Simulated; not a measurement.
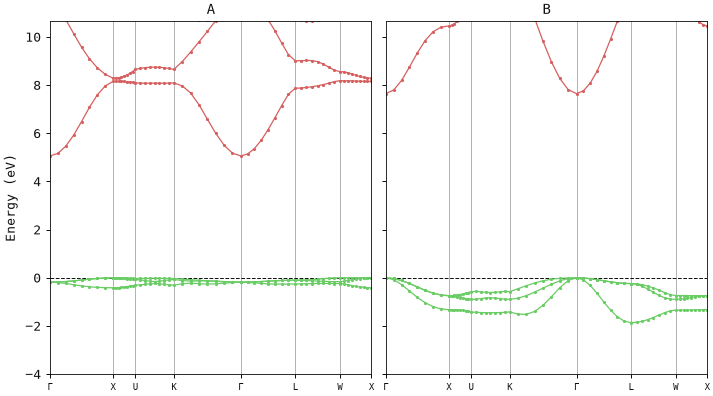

Band structures of two compounds with space group F-43m and 2 atoms in the cell that differ in one element, each in its own cell. Zero is the valence-band top, or the Fermi level for a metal. Method: DFT, PBE, PAW with the program's default frozen-core files, scalar-relativistic, no spin polarisation.

Q: Which panel is which compound? They are LiF and KF.

A: A is KF; B is LiF. Gaps along the path: LiF 7.65 eV (direct), at 10.4 Å³ per atom; KF 5.06 eV (indirect), at 26.3 Å³ per atom. Going from Li to the heavier K narrows the gap by 2.59 eV.

Cost: two timed runs behind this (inputs of 2 atoms) took 13 s of wall time each, on one thread (processor not recorded). The program was a development build.
